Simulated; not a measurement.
System: NaScSe2, space group R-3m, 4 atoms in the primitive cell, relaxed with r2SCAN; a = 3.927 Å, c = 20.638 Å (hexagonal axes). Starting point: PBE, built-in PAW set, no spin polarisation, no spin-orbit coupling, 4×4×4 k mesh, 420 eV cutoff, fixed occupations. Many-body step: G0W0 with empty bands 149, screening cutoff 80 eV and frequency treatment contour deformation.

In PBE the smallest gap over these k points is 1.25 eV, with direct gaps of 1.91 eV at Γ, 2.02 eV at Z and 2.52 eV at F.

What does G0W0 give?

Answer. Over the k points that were corrected, the smallest gap goes from 1.25 eV in PBE (Γ to F) to 2.61 eV in G0W0 (Γ to F), a change of +1.36 eV (+108 %). Counted from the valence top, the lowest empty level moves by +1.63 eV at Γ, +1.64 eV at Z and +1.36 eV at F; over the 11 points that were corrected the shifts run from +1.36 to +1.64 eV: a spread of 0.28 eV on a mean of 1.51 eV, so one scissor shift describes this level only roughly. The top filled level also moves against the valence top, by −0.12 eV at F. The quasiparticle weight (renormalisation factor) lies between 0.70 and 0.75 for the top filled and first empty levels.

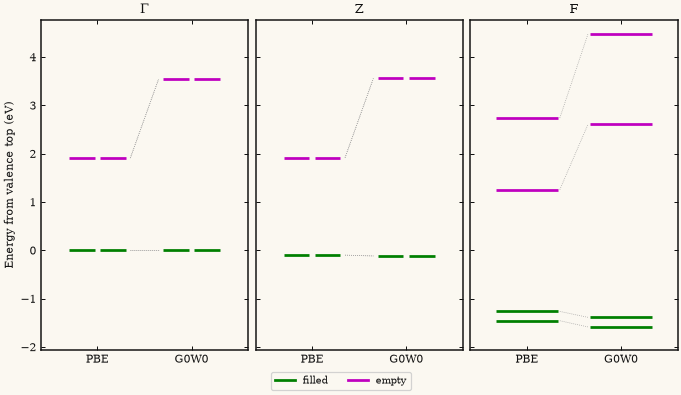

Levels at Γ, Z and F in PBE and in G0W0, each set counted from its own valence top. In reduced coordinates of the cell that was run, Z is (0.5, 0.5, 0.5) and F is (0.5, 0.5, 0).

| k point | PBE direct gap (eV) | G0W0 direct gap (eV) |
| --- | --- | --- |
| Γ | 1.91 | 3.54 |
| Z | 2.02 | 3.67 |
| F | 2.52 | 4.00 |

The k mesh is coarse (spacing up to 0.47 Å⁻¹), so the values aren't converged. Spin-orbit coupling is left out, which matters for Se. The cell was built by a generator and needn't be a form met in nature. Bands, cutoffs and mesh are finite, so these values aren't at the basis limit.

Cost: the run behind this (4 atoms in its input) needed 98 s of wall time on 2 threads of Intel Xeon Platinum 8259CL (Skylake/Cascade Lake), with a peak memory of 0.59 GiB. The command was `dft run input.yaml --threads 2 --pin off --max-ram 3686MiB --backend cpu --events-out ev --progress --plain --runs-dir out`. The host was shared, so the time is rough. The program was a development build.
